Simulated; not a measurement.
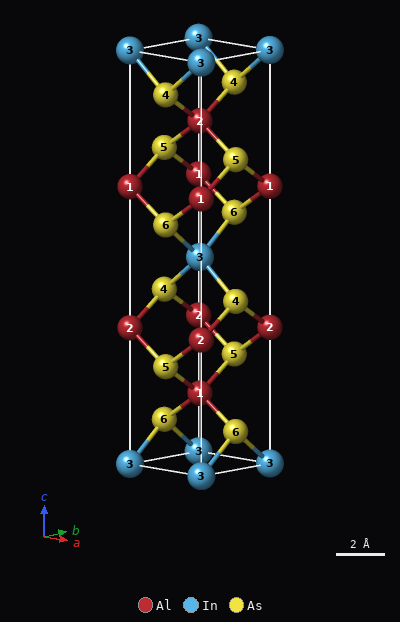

The starting structure (ball-and-stick view of the cell 2 times as large as that of the calculation, set on its symmetry axes, seen at an oblique angle; atoms are numbered from 1 in the order of the input).

# Geometry relaxation, with input and output: Al$_{2}$InAs$_{3}$

- system: Al$_{2}$InAs$_{3}$ (6 atoms in the cell)
- method: DFT PBE, scalar-relativistic, plane waves, PAW, no spin polarisation

The structure was made by a generator, so it may or may not be a known phase. Figures and captions count atoms from 1; the log counts them from 0 in places.

## The input
```yaml
crystal:
  lattice:
    - [-2.0753395229, 2.0753395229, 8.8125293219]
    - [2.0753395229, -2.0753395229, 8.8125293219]
    - [2.0753395229, 2.0753395229, -8.8125293219]
  atoms:
    - { symbol: Al, position: [0.6706586409, 0.6706586409, 0.0] }
    - { symbol: Al, position: [0.3293413591, 0.3293413591, 0.0] }
    - { symbol: In, position: [0.0, 0.0, 0.0] }
    - { symbol: As, position: [0.9073136435, 0.4073136435, 0.5] }
    - { symbol: As, position: [0.25, 0.75, 0.5] }
    - { symbol: As, position: [0.5926863565, 0.0926863565, 0.5] }
basis:
  ecutwfc: 420
kpoints:
  mp_grid: { grid: [10, 10, 10] }
hamiltonian:
  xc: pbe
scf:
  occupations: { method: gaussian, width: 0.02 }
output:
  forces: true
  stress: true
  eigenvalues: true
relax:
  adjacent_minimum: "off"
  f_tol: 0.01
  max_steps: 80
  cell: { stress_tol: 0.05 }
```

Machine: 1 thread of Intel Xeon (Granite Rapids), 128 GiB of memory available, shared host.

Run as:
```bash
dft run input.yaml --threads 1 --pin off --max-ram 2560MiB --backend cpu --events-out ev --progress --plain --runs-dir out
```

## Output
```
basis.fft_grid_basis auto: the FFT boxes are laid along the combinations [[1, 0, 1], [0, 1, 1], [0, 0, 1]] of the cell's own vectors, 4.151, 4.151 and 9.288 Å long. The dense box has 30×30×64 points. Along the cell's own vectors, as sized, it would have 64×64×64, 4.55 times as many. Of the 8 symmetry operations that the crystal satisfies within crystal.symmetry.tolerance (time reversal apart; of a slab, those that keep its plane) the dense box along the cell's own vectors carries 8, and the one as laid loses 6 of those. basis.fft_grid_basis: typed keeps the cell's own vectors: state it where this run's energies or levels are differenced outside the engine with another run's, or held beside a run that keeps those vectors.
Engine: dft, x86_64-unknown-linux-gnu
Pseudopotentials: kind: paw
Pseudopotential: Al, paw, valence charge 3, recommended cutoff 420 eV (normal), Al.paw
Pseudopotential: In, paw, valence charge 13, recommended cutoff 420 eV (normal), In.paw
Pseudopotential: As, paw, valence charge 15, recommended cutoff 420 eV (normal), As.paw
Functional definition: PBE
  parameter kappa = 0.804
  parameter beta = 0.06672455060314922
  exchange = pbe_x(kappa = kappa, mu = beta*pi^2/3)
  correlation = pbe_c(beta = beta)
Crystal: 6 atoms, lattice volume = 151.823 Å³
Basis set: ecut = 420 eV, 2969 PW (Γ), FFT grids on a1+a3, a2+a3, a3, exchange–correlation on 60×60×128 points (8 copies of the dense FFT grid, shifted against one another)
Bands: 39, of which v1, the nominal top of the filled ones, is band 32 counted from 1 (31 counted from 0)
Symmetry: 8 space group operations
Space group: I-4m2 (ITA 119), of the structure as read, at distance tolerance 5.3e-5 Å
k-points: 102 of 1000 (time reversal used)
Non-local potential: Al, projectors of the file, l = 0: 2, l = 1: 2, l = 2: 1
Non-local potential: In, projectors of the file, l = 0: 2, l = 1: 2, l = 2: 2, l = 3: 2
Non-local potential: As, projectors of the file, l = 0: 2, l = 1: 2, l = 2: 3, l = 3: 1
PAW form: soft (Blöchl's): semilocal exchange-correlation on the pseudo side does not see the compensation charge
PAW one-centre angular grid: Al, 110 points (default); XC on 64 Gauss nodes
PAW one-centre angular grid: In, 590 points (default); XC on 64 Gauss nodes
PAW one-centre angular grid: As, 590 points (default); XC on 64 Gauss nodes
Initial density: superposition of atomic densities (neutral atoms: chi_scale 0, normalization atom), corrected by the library's trained network
Initial wavefunctions: pseudopotential atomic-orbital guess
Functional: x = pbe(κ = 0.804, μ = 0.2195149727645171), c = pbe(β = 0.06672455060314922)
SCF iter   1: F=—  HF=-21243.613470 eV  |F-HF|=—  |Δ(HF+E_count)|=         —  Δρ=1.96e-3  dr2=1.14e-2  ethr=1.77e-3  ⟨swp⟩=7.6  Hψ=17030  notcnv=0  defer=3
preconditioner: auto → Resta (q_TF=auto, 2.362 Å⁻¹)  ε∞=3.5  [insulator: Δε(μ)=0.844 eV  Ē_g=11.086 eV  σ=0.020 eV  W_gap=1.00  n_scr=42 (ndim 8)  ℏωp=17.6 eV  f_vac=0.035  D(μ)=0.00/eV (n_scr^D=0)  ε∞_Penn≈3.5]
SCF iter   2: F=—  HF=-21243.609314 eV  |F-HF|=—  |Δ(HF+E_count)|=   4.16e-3  Δρ=1.01e-3  dr2=2.76e-3  ethr=1.78e-5  ⟨swp⟩=2.0  Hψ=7058  notcnv=0  defer=186
SCF iter   3: F=—  HF=-21243.608933 eV  |F-HF|=—  |Δ(HF+E_count)|=   3.82e-4  Δρ=3.68e-4  dr2=3.30e-4  ethr=4.32e-6  ⟨swp⟩=2.0  Hψ=6048  notcnv=0  defer=186
SCF iter   4: F=—  HF=-21243.608915 eV  |F-HF|=—  |Δ(HF+E_count)|=   1.80e-5  Δρ=1.45e-4  dr2=4.82e-5  ethr=5.15e-7  ⟨swp⟩=2.0  Hψ=6754  notcnv=0  defer=186
SCF iter   5: F=—  HF=-21243.608973 eV  |F-HF|=—  |Δ(HF+E_count)|=   5.84e-5  Δρ=4.80e-5  dr2=5.24e-6  ethr=7.52e-8  ⟨swp⟩=2.3  Hψ=6992  notcnv=0  defer=186
SCF iter   6: F=—  HF=-21243.608979 eV  |F-HF|=—  |Δ(HF+E_count)|=   5.95e-6  Δρ=1.95e-5  dr2=5.83e-7  ethr=8.19e-9  ⟨swp⟩=2.0  Hψ=7056  notcnv=0  defer=186
SCF iter   7: F=-21243.608980 eV  HF=-21243.608980 eV  |F-HF|=7.39e-8  |Δ(HF+E_count)|=   7.85e-7  Δρ=4.55e-6  dr2=3.17e-8  ethr=1.56e-10  ⟨swp⟩=9.6  Hψ=18341  notcnv=0
SCF 1 converged in 7 iterations: F = -21243.608980 eV  dr2 = 3.17e-8
  greatest PAW one-centre occupation: 0.999 electrons in one spin orbital (limit 2), on the As atom at site 3 (counted from 0), in its partial waves of l = 2
relax step   1: F+E_penalty+E_count = -21243.60897997 eV  Δ(F+E_penalty+E_count) = +0.000e0 eV  max|allowed force component| = 5.814e-3 eV/Å  Δτ_max = 0.0000 Å  P = +0.103 GPa  Ω = 151.823 Å³  (7 SCF iters, dr2 threshold 1.00e-7 eV, accepted)
Crystal: 6 atoms, lattice volume = 152.148 Å³
Basis set: ecut = 420 eV, 2985 PW (Γ), FFT grids on a1+a3, a2+a3, a3, exchange–correlation on 60×60×128 points (8 copies of the dense FFT grid, shifted against one another)
Initial density: handed on by an earlier stage of this run
Initial wavefunctions: those handed on with the density
iter 1 solved again at ethr=6.26e-8 eV; its pass at ethr=3.10e-3 eV (dr2=4.01e-5 eV) is discarded
SCF iter   1: F=—  HF=-21243.609009 eV  |F-HF|=—  |Δ(HF+E_count)|=         —  Δρ=1.53e-4  dr2=3.41e-5  ethr=6.26e-8  ⟨swp⟩=3.0  Hψ=20260  notcnv=0
preconditioner: auto → Resta (q_TF=auto, 2.362 Å⁻¹)  ε∞=3.5  [insulator: Δε(μ)=0.835 eV  Ē_g=11.076 eV  σ=0.020 eV  W_gap=1.00  n_scr=42 (ndim 8)  ℏωp=17.6 eV  f_vac=0.030  D(μ)=0.00/eV (n_scr^D=0)  ε∞_Penn≈3.5]
SCF iter   2: F=—  HF=-21243.609037 eV  |F-HF|=—  |Δ(HF+E_count)|=   2.82e-5  Δρ=9.00e-5  dr2=1.23e-5  ethr=5.33e-8  ⟨swp⟩=1.0  Hψ=3978  notcnv=0
SCF iter   3: F=—  HF=-21243.609038 eV  |F-HF|=—  |Δ(HF+E_count)|=   1.55e-6  Δρ=1.29e-5  dr2=3.63e-7  ethr=1.92e-8  ⟨swp⟩=2.3  Hψ=5818  notcnv=0
SCF iter   4: F=—  HF=-21243.609038 eV  |F-HF|=—  |Δ(HF+E_count)|=   9.97e-9  Δρ=6.98e-6  dr2=8.34e-8  ethr=1.14e-10  ⟨swp⟩=5.8  Hψ=16206  notcnv=0
SCF iter   5: F=-21243.609039 eV  HF=-21243.609039 eV  |F-HF|=9.18e-9  |Δ(HF+E_count)|=   1.14e-7  Δρ=1.82e-6  dr2=7.38e-9  ethr=1.14e-10  ⟨swp⟩=5.0  Hψ=14351  notcnv=0
SCF 2 converged in 5 iterations: F = -21243.609039 eV  dr2 = 7.38e-9
  greatest PAW one-centre occupation: 0.999 electrons in one spin orbital (limit 2), on the As atom at site 5 (counted from 0), in its partial waves of l = 2
relax step   2: F+E_penalty+E_count = -21243.60903853 eV  Δ(F+E_penalty+E_count) = -5.856e-5 eV  max|allowed force component| = 1.476e-2 eV/Å  Δτ_max = 0.0023 Å  P = -0.028 GPa  Ω = 152.148 Å³  energy of the carried Pulay correction = -6.132e-5 eV  (5 SCF iters, dr2 threshold 7.31e-8 eV, accepted)
Crystal: 6 atoms, lattice volume = 152.098 Å³
iter 1 solved again at ethr=1.42e-8 eV; its pass at ethr=3.10e-3 eV (dr2=9.07e-6 eV) is discarded
SCF iter   1: F=—  HF=-21243.609055 eV  |F-HF|=—  |Δ(HF+E_count)|=         —  Δρ=9.56e-5  dr2=9.16e-6  ethr=1.42e-8  ⟨swp⟩=2.8  Hψ=17132  notcnv=0
preconditioner: auto → Resta (q_TF=auto, 2.362 Å⁻¹)  ε∞=3.5  [insulator: Δε(μ)=0.839 eV  Ē_g=11.079 eV  σ=0.020 eV  W_gap=1.00  n_scr=42 (ndim 8)  ℏωp=17.6 eV  f_vac=0.029  D(μ)=0.00/eV (n_scr^D=0)  ε∞_Penn≈3.5]
SCF iter   2: F=—  HF=-21243.609083 eV  |F-HF|=—  |Δ(HF+E_count)|=   2.79e-5  Δρ=5.28e-5  dr2=2.75e-6  ethr=1.42e-8  ⟨swp⟩=1.0  Hψ=3985  notcnv=0
SCF iter   3: F=—  HF=-21243.609083 eV  |F-HF|=—  |Δ(HF+E_count)|=   1.23e-7  Δρ=8.85e-6  dr2=1.74e-7  ethr=4.30e-9  ⟨swp⟩=2.2  Hψ=6971  notcnv=0
SCF iter   4: F=—  HF=-21243.609083 eV  |F-HF|=—  |Δ(HF+E_count)|=   6.35e-8  Δρ=2.80e-6  dr2=1.41e-8  ethr=2.72e-10  ⟨swp⟩=2.0  Hψ=7242  notcnv=0
SCF iter   5: F=-21243.609083 eV  HF=-21243.609083 eV  |F-HF|=2.10e-9  |Δ(HF+E_count)|=   9.71e-9  Δρ=1.13e-6  dr2=2.28e-9  ethr=2.13e-11  ⟨swp⟩=4.0  Hψ=11844  notcnv=0
SCF 3 converged in 5 iterations: F = -21243.609083 eV  dr2 = 2.28e-9
relax step   3: F+E_penalty+E_count = -21243.60908329 eV  Δ(F+E_penalty+E_count) = -4.476e-5 eV  max|allowed force component| = 2.391e-3 eV/Å  Δτ_max = 0.0021 Å  P = -0.006 GPa  Ω = 152.098 Å³  energy of the carried Pulay correction = -5.203e-5 eV  (5 SCF iters, dr2 threshold 1.36e-8 eV, accepted)
Initial wavefunctions: pseudopotential atomic-orbital guess (no wavefunctions were taken with the density)
iter 1 solved again at ethr=2.75e-7 eV; its pass at ethr=3.10e-3 eV (dr2=1.76e-4 eV) is discarded
SCF iter   1: F=—  HF=-21243.609108 eV  |F-HF|=—  |Δ(HF+E_count)|=         —  Δρ=5.11e-6  dr2=9.14e-9  ethr=2.75e-7  ⟨swp⟩=3.0  Hψ=25990  notcnv=0
eigensolver tolerance schedule: the retry pair's looser diagonalisation over-reported the residual by 19245.59 of it (diagonalisation noise at an unbounded share of the residual, at the tolerance the schedule requests for it); recorded, not acted on — ethr = c·dr2/N_el stays at c = 1.0e-1
SCF iter   2: F=—  HF=-21243.609136 eV  |F-HF|=—  |Δ(HF+E_count)|=   2.84e-5  Δρ=2.49e-6  dr2=3.29e-9  ethr=1.43e-11  ⟨swp⟩=3.3  Hψ=8991  notcnv=0
SCF iter   3: F=—  HF=-21243.609136 eV  |F-HF|=—  |Δ(HF+E_count)|=   1.25e-7  Δρ=1.30e-6  dr2=8.33e-10  ethr=5.14e-12  ⟨swp⟩=2.0  Hψ=4770  notcnv=0
SCF iter   4: F=—  HF=-21243.609136 eV  |F-HF|=—  |Δ(HF+E_count)|=   4.35e-8  Δρ=1.90e-7  dr2=6.91e-11  ethr=1.30e-12  ⟨swp⟩=2.0  Hψ=6222  notcnv=0
SCF iter   5: F=-21243.609136 eV  HF=-21243.609136 eV  |F-HF|=3.42e-10  |Δ(HF+E_count)|=  6.55e-11  Δρ=1.42e-7  dr2=2.45e-11  ethr=1.00e-12  ⟨swp⟩=4.1  Hψ=12856  notcnv=0
SCF 4 converged in 5 iterations: F = -21243.609136 eV  dr2 = 2.45e-11
relax step   4: F+E_penalty+E_count = -21243.60913611 eV  Δ(F+E_penalty+E_count) = -5.282e-5 eV  max|allowed force component| = 2.390e-3 eV/Å  Δτ_max = 0.0000 Å  P = -0.006 GPa  Ω = 152.098 Å³  stress off target by 5.74e-3 GPa  SCF on the basis re-selected at this cell (its energy is not comparable with the rows above)  (5 SCF iters)
```

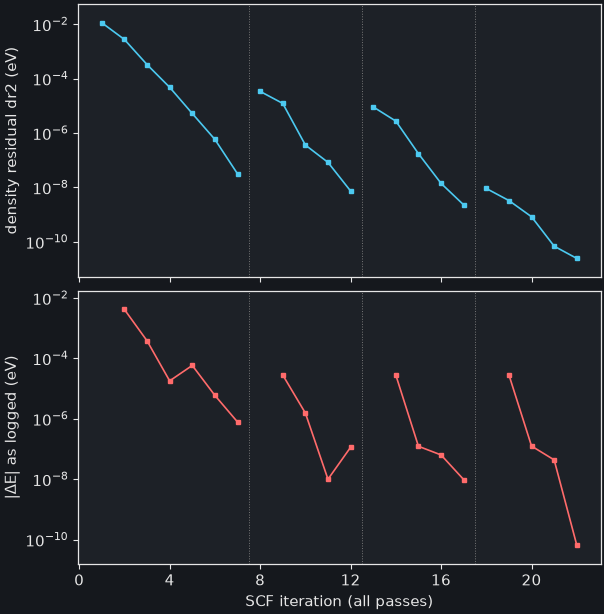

Convergence of the self-consistent field: density residual dr2 and size of the energy change against the SCF iteration. The dotted lines part the SCF passes of the relaxation: geometry steps, rejected trials and re-solves on a re-selected basis. The passes take 7, 5, 5 and 5 iterations.

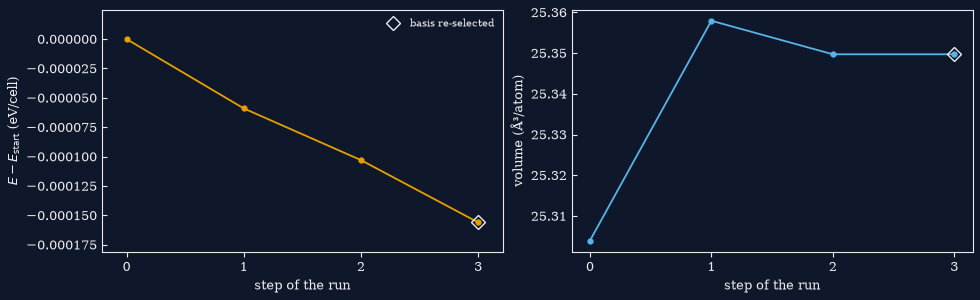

Progress of the relaxation, step by step (the first geometry is step 0 here and step 1 in the log). The atoms keep their places relative to the cell (all moves are under 0.005 Å). After 2 geometry steps the energy has fallen by 0.1 meV per cell of the calculation. The largest force component goes from 0.0058 to 0.0024 eV/Å. Pressure: 0.10 GPa at the start and −0.01 GPa at the end. A last SCF at the same geometry on a re-selected plane-wave basis shifts the energy by −0.1 meV per cell of the calculation.

```
basis re-selected at this cell: Δ(F+E_penalty+E_count) = -5.282e-5 eV, ΔP = +0.000 GPa vs the last step (what re-selecting the basis moved, of the pressure what is left beyond the Pulay correction that the steps carried, after the strain that the cell walked since its last selection, with what the two solves' SCF thresholds leave and, on support functions, any second-order correction that the steps lacked; it is no measure of the basis error at this ecutwfc). This SCF's stress stands 5.74e-3 GPa from its target on what of the cell is left free (relax.cell.stress_tol is 5.00e-2 GPa) and its largest allowed force component is 2.39e-3 eV/Å (relax.f_tol is 1.00e-2 eV/Å): within both
SCF converged after 5 iterations
Free energy (F): -21243.609136 eV
Harris-Foulkes:  -21243.609136 eV  (|F-HF|=3.42e-10)
Internal energy: -21243.609136 eV  (E = F + TS)
E sigma→0 (E₀):  -21243.609136 eV
Fermi energy:    6.931153 eV
--- Per-component energies (eV) ---
  E_band       = -874.968126
  E_kinetic    = 596.902791
  E_local      = -7823.108801  (includes V_loc(G=0)·N_el)
  E_nonlocal   = -1623.512389
  E_hartree    = 3992.707878
  E_xc         = -531.097418
  E_vxc        = -393.352733  (∫ρ·V_xc dr)
  E_paw        = -10596.816796  (= ΣΔE_a)
  E_vpaw       = 382.687390  (= ΣTr[D̂ρ^β])
  E_aug_tail   = 0.000048  (compensation charges beyond the density's cutoff)
  E_ewald      = -5258.684448
  E_smearing   = -0.000000  (= −TS)
  E_closure    = 0.000000  (closes the sum)
  Σ components = -21243.609136   (vs F -21243.609136, Δ=0.00e0)
--- Forces (eV/Å), atoms counted from 1 ---
  atom   1  Al    -0.00000000    -0.00000000     0.00239034
  atom   2  Al    -0.00000000    -0.00000000    -0.00239034
  atom   3  In    -0.00000000    -0.00000000    -0.00000000
  atom   4  As     0.00000000    -0.00000000    -0.00137696
  atom   5  As     0.00000000     0.00000000    -0.00000000
  atom   6  As     0.00000000    -0.00000000     0.00137696
  max |Σ_I F_I| component: 1.78e-16 eV/Å
--- Stress (GPa, compression-positive) ---
       -0.005497      -0.000000       0.000000
       -0.000000      -0.005497       0.000000
        0.000000       0.000000      -0.005745
  P = ⅓ Tr σ = -0.0056 GPa (-0.056 kbar)
--- Band table (eV; the first three rows and the last of 102) ---
  k-point 0: bands = ["-28.1529", "-28.1529", "-28.1487", "-28.1485", "-28.1365", "-28.1365", "-28.1314", "-28.1312", "-28.1304", "-28.1304", "-28.0887", "-28.0832", "-28.0832", "-28.0791", "-28.0747", "-7.7130", "-7.5747", "-7.5747", "-7.5137", "-7.5032", "-5.1735", "-3.9768", "-3.9543", "1.8105", "2.3484", "4.4546", "4.4546", "4.8774", "4.8774", "6.3203", "6.5115", "6.5115", "7.3505", "8.1969", "8.6088", "9.1789", "9.6253", "10.5791", "10.5791"]
  k-point 1: bands = ["-28.1529", "-28.1529", "-28.1486", "-28.1484", "-28.1365", "-28.1365", "-28.1314", "-28.1313", "-28.1303", "-28.1303", "-28.0886", "-28.0833", "-28.0833", "-28.0792", "-28.0747", "-7.7050", "-7.5861", "-7.5776", "-7.5107", "-7.5067", "-5.0481", "-3.9019", "-3.8942", "1.6951", "2.1958", "4.1996", "4.2494", "4.7214", "4.7485", "5.3856", "6.0645", "6.2061", "8.5452", "8.8126", "9.2585", "9.6167", "10.0173", "10.1746", "11.0600"]
  k-point 2: bands = ["-28.1530", "-28.1529", "-28.1484", "-28.1482", "-28.1366", "-28.1365", "-28.1315", "-28.1314", "-28.1300", "-28.1300", "-28.0882", "-28.0833", "-28.0833", "-28.0793", "-28.0746", "-7.6879", "-7.6141", "-7.5793", "-7.5162", "-7.5032", "-4.6910", "-3.7394", "-3.7068", "1.4705", "1.8373", "3.5964", "3.6230", "3.8072", "4.7987", "5.0562", "5.4537", "5.5957", "9.2591", "9.4358", "10.2063", "10.3534", "10.5786", "10.8336", "11.1399"]
  k-point 101: bands = ["-28.1529", "-28.1529", "-28.1487", "-28.1485", "-28.1365", "-28.1365", "-28.1314", "-28.1313", "-28.1304", "-28.1303", "-28.0887", "-28.0832", "-28.0832", "-28.0791", "-28.0747", "-7.7136", "-7.5747", "-7.5747", "-7.5134", "-7.5032", "-4.8844", "-4.7775", "-3.3459", "1.0102", "4.0413", "4.2496", "4.2496", "4.4236", "5.4832", "5.4832", "5.9635", "5.9635", "7.9869", "8.5997", "9.3013", "9.5399", "9.5763", "9.7983", "11.7308"]
--- Relaxed structure (3 steps of the walk, 3 accepted, 1 SCFs on fresh bases) ---
  F+E_penalty+E_count = -21243.60913611 eV   max|allowed force component| = 2.390e-3 eV/Å   (the final SCF, on the basis selected at the relaxed cell)
  cell:  # Å, volume = 152.0982 Å³
    - [-2.0750725398318175, 2.0750725398318175, 8.83074810482654]
    - [2.0750725398318175, -2.0750725398318175, 8.83074810482654]
    - [2.0750725398318175, 2.0750725398318175, -8.83074810482654]
  atoms:
    - { symbol: Al, position: [0.6706647131781968, 0.6706647131781968, 2.1976607495622237e-34] }
    - { symbol: Al, position: [0.32933528682180335, 0.32933528682180335, 8.1327162933945e-35] }
    - { symbol: In, position: [-4.8333706443368264e-37, -1.2421762555945643e-34, -1.2470096262389011e-34] }
    - { symbol: As, position: [0.9073036384667591, 0.4073036384667591, 0.5] }
    - { symbol: As, position: [0.2500000000000001, 0.75, 0.49999999999999994] }
    - { symbol: As, position: [0.5926963615332409, 0.09269636153324093, 0.5] }
```

## Trajectory as extended XYZ (Å, eV, eV/Å), 4 frames, from step=1 to step=4
```
6
Lattice="-2.0753 2.0753 8.8125 2.0753 -2.0753 8.8125 2.0753 2.0753 -8.8125" Properties=species:S:1:pos:R:3:forces:R:3 step=1 energy=-21243.60898 pressure_GPa=0.10
Al    0.0000    0.0000   11.8204    0.0000   0.0000   0.0030
Al    0.0000    0.0000    5.8047    0.0000   0.0000  -0.0030
In    0.0000    0.0000    0.0000    0.0000   0.0000   0.0000
As    0.0000    2.0753    7.1789    0.0000   0.0000  -0.0058
As    2.0753    0.0000    4.4063    0.0000   0.0000   0.0000
As    0.0000    2.0753    1.6336    0.0000   0.0000   0.0058
6
Lattice="-2.0752 2.0752 8.8327 2.0752 -2.0752 8.8327 2.0752 2.0752 -8.8327" Properties=species:S:1:pos:R:3:forces:R:3 step=2 energy=-21243.60904 pressure_GPa=-0.03
Al    0.0000    0.0000   11.8489    0.0000   0.0000  -0.0034
Al    0.0000    0.0000    5.8165    0.0000   0.0000   0.0034
In    0.0000    0.0000    0.0000    0.0000   0.0000   0.0000
As    0.0000    2.0752    7.1930    0.0000   0.0000   0.0148
As    2.0752    0.0000    4.4163    0.0000   0.0000   0.0000
As    0.0000    2.0752    1.6396    0.0000   0.0000  -0.0148
6
Lattice="-2.0751 2.0751 8.8307 2.0751 -2.0751 8.8307 2.0751 2.0751 -8.8307" Properties=species:S:1:pos:R:3:forces:R:3 step=3 energy=-21243.60908 pressure_GPa=-0.01
Al    0.0000    0.0000   11.8449    0.0000   0.0000   0.0024
Al    0.0000    0.0000    5.8166    0.0000   0.0000  -0.0024
In    0.0000    0.0000    0.0000    0.0000   0.0000   0.0000
As    0.0000    2.0751    7.1936    0.0000   0.0000  -0.0014
As    2.0751    0.0000    4.4154    0.0000   0.0000   0.0000
As    0.0000    2.0751    1.6372    0.0000   0.0000   0.0014
6
Lattice="-2.0751 2.0751 8.8307 2.0751 -2.0751 8.8307 2.0751 2.0751 -8.8307" Properties=species:S:1:pos:R:3:forces:R:3 step=4 energy=-21243.60914 pressure_GPa=-0.01
Al    0.0000    0.0000   11.8449    0.0000   0.0000   0.0024
Al    0.0000    0.0000    5.8166    0.0000   0.0000  -0.0024
In    0.0000    0.0000    0.0000    0.0000   0.0000   0.0000
As    0.0000    2.0751    7.1936    0.0000   0.0000  -0.0014
As    2.0751    0.0000    4.4154    0.0000   0.0000   0.0000
As    0.0000    2.0751    1.6372    0.0000   0.0000   0.0014
```

## Key numbers

- outcome: converged
- space group (tolerance 0.01 Å): I-4m2 (119)
- electrons treated: 64
- free energy: −21243.6091 eV
- Fermi energy: 6.931 eV
- gap on the k-point mesh: 0.84 eV
- pressure: −0.01 GPa
- final volume: 152.10 Å³
- largest force (length of the vector) at the end: 0.002 eV/Å
- final cell: a = 9.306 Å, b = 9.306 Å, c = 9.306 Å, α = 154.23°, β = 154.23°, γ = 36.76°
- wall time: 1.7 min
- peak memory: 0.75 GiB
